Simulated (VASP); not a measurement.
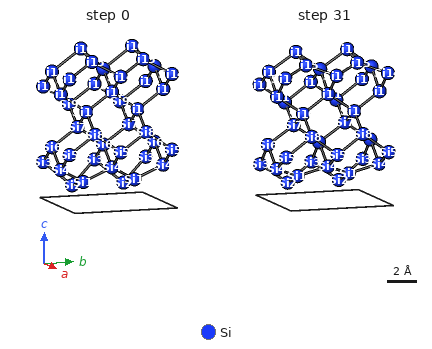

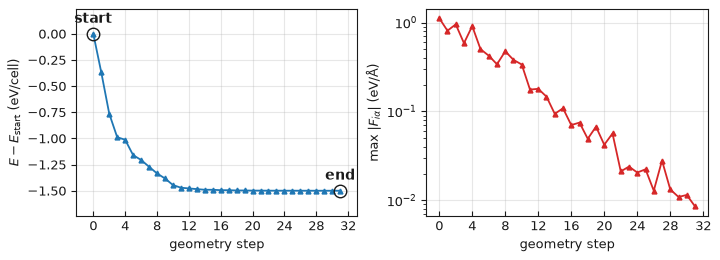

First and last geometry of a relaxation of a slab of composition Si, with the history of the run. A ball-and-stick model of the 1 × 2 repeat of the cell, outlined in the plane, without the vacuum (origin shifted), seen slightly off an axis.

The run lets the atoms move in a fixed cell.

Theory: Kohn-Sham DFT of a periodic cell, PBE, VASP PAW PBE potentials, recommended (VASP 6.6.1).

Input
```
SYSTEM = Si
ALGO = Fast
DIPOL = 0.5 0.5 0.500
EDIFF = 1E-6
EDIFFG = -0.01
ENCUT = 520
GGA = PE
IBRION = 2
IDIPOL = 3
ISIF = 2
ISMEAR = 0
ISYM = 0
KPAR = 8
LASPH = .True.
LCHARG = .False.
LDIPOL = .True.
LREAL = .False.
LWAVE = .False.
NELM = 120
NSW = 90
PREC = Accurate
SIGMA = 0.03
```

Run as
```bash
cat potpaw_PBE.64/Si/POTCAR > POTCAR
mpirun -np 8 vasp_std > vasp.out
```

Q: What do the curves and the structures tell?

A: It converged. The energy falls by 1.499 eV per cell of the calculation in 31 geometry steps. The largest force component goes from 1.1 to 0.0086 eV/Å. The largest move relative to the structure's centre is that of Si1, 0.52 Å at 45° to the normal (+c side). The lattice vectors keep their values. Near-neighbour distances that change, for instance: Si13–Si16 2.653 → 2.404 Å, Si15–Si16 2.500 → 2.303 Å, Si4–Si6 2.368 → 2.437 Å, Si11–Si14 2.368 → 2.427 Å. Bond angles that change, for instance: Si3–Si2–Si3 93.6° → 107.2°, Si12–Si13–Si16 125.8° → 114.3°, Si1–Si4–Si6 90.7° → 80.2°.

The PBE relaxation behind this (16 atoms in its input) needed 22 min on 8 MPI ranks of Intel Xeon 6975P-C (Granite Rapids). The host was shared, so the time is rough.
